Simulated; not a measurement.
**Al₂GaN₃: density, localisation and related maps**

```xyz
24
Lattice="9.1877 0.0000 0.0000 0.0000 5.3024 0.0000 0.0000 0.0000 4.9354" Properties=species:S:1:pos:R:3 pbc="T T T"
Al    1.5432    1.7725    2.4668
Al    6.1370    4.4237    2.4668
Al    3.0507    4.4237    2.4668
Al    7.6445    1.7725    2.4668
Al    1.5432    3.5299    4.9345
Al    6.1370    0.8787    4.9345
Al    3.0507    0.8787    4.9345
Al    7.6445    3.5299    4.9345
Ga    0.0000    4.4038    2.4708
Ga    4.5938    1.7526    2.4708
Ga    0.0000    0.8987    0.0031
Ga    4.5938    3.5499    0.0031
N     3.0212    0.8587    1.8515
N     7.6150    3.5099    1.8515
N     1.5727    3.5099    1.8515
N     6.1665    0.8587    1.8515
N     0.0000    0.9289    1.9218
N     4.5938    3.5801    1.9218
N     0.0000    4.3735    4.3895
N     4.5938    1.7223    4.3895
N     3.0212    4.4437    4.3192
N     7.6150    1.7925    4.3192
N     1.5727    1.7925    4.3192
N     6.1665    4.4437    4.3192
```

Space group Cmc2₁; a generated structure, not necessarily the stable one; changed on purpose from its base cell (volume × 0.91, shape and atoms relaxed); computed pressure about 21 GPa in this cell.

These are results of an electronic-structure code, DFT PBE, scalar-relativistic, plane waves, PAW, not measurements.

The density is the valence pseudo-density of a PAW calculation; it isn't the true density close to the nuclei.

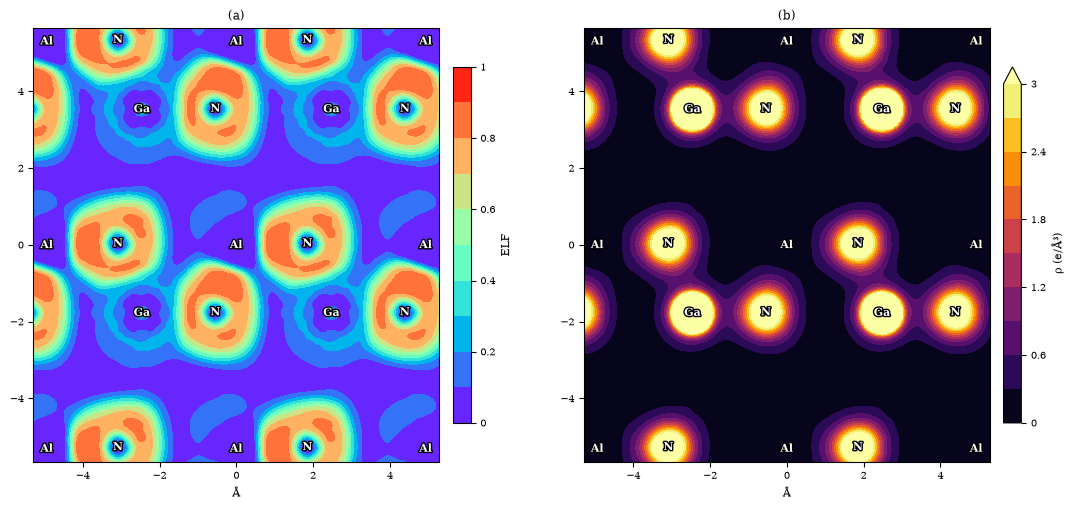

Figure 1. (a) electron localisation function; (b) valence pseudo-density on the (11̄0) plane of the conventional cell.

Question: What does the map show?

Answer: The section cuts through Al, Ga and N sites.
Al–N (1.85 Å): ρ at the midpoint is about 0.73 e/Å³; the ELF peaks at about 0.90 between the atoms, as expected for a polar covalent bond.
Ga–N (1.92 Å): the density is about 0.79 e/Å³ at the midpoint; the ELF peaks at about 0.85 in the valence shell of N, 0.6 Å from its nucleus, and is about 0.50 at the midpoint.
Between the atoms the lowest density in this plane is 0.04 e/Å³.

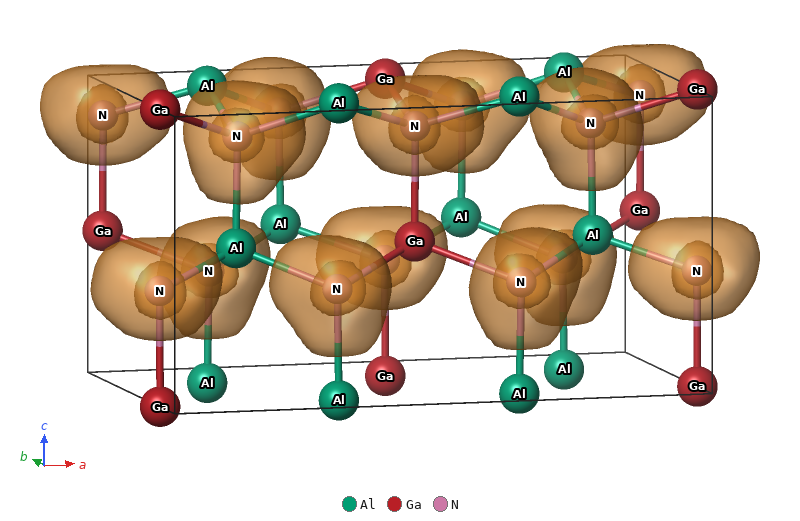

Figure 2. Isosurface of the ELF at 0.7 (orange), seen slightly off an axis. Core shells and regions of very low density are left out. Sticks mark near contacts.

Question: Describe the localisation domains.

Answer: At this value the surface marks out twelve regions on N in which the atom's valence shell and bonds are merged, counted in one cell of 24 atoms. Regions shared between cells count once.


Al–N (1.84 Å): the ELF peaks at about 0.90 between the atoms; a polar covalent bond. Ga–N (1.91 Å): the ELF peaks at about 0.85 in the valence shell of N, 0.6 Å from its nucleus, and is about 0.45 at the midpoint.

Question: Does the calculation make it a metal, or give it a gap?

Answer: It is gapped, with a Kohn–Sham gap of 4.0 eV at the computed k-points (the band edges may lie off the mesh, which would make the gap smaller).

The PBE fixed-volume relaxation behind this (12 atoms in its input) needed 4.4 min of wall time on one thread of Arm Neoverse N1, with a peak memory of 0.49 GiB. The command was `dft run input.yaml --threads 1 --pin off --max-ram 2560MiB --backend cpu --events-out ev --progress --plain --runs-dir out`. The host was shared, so the time is rough. The program was a development build.
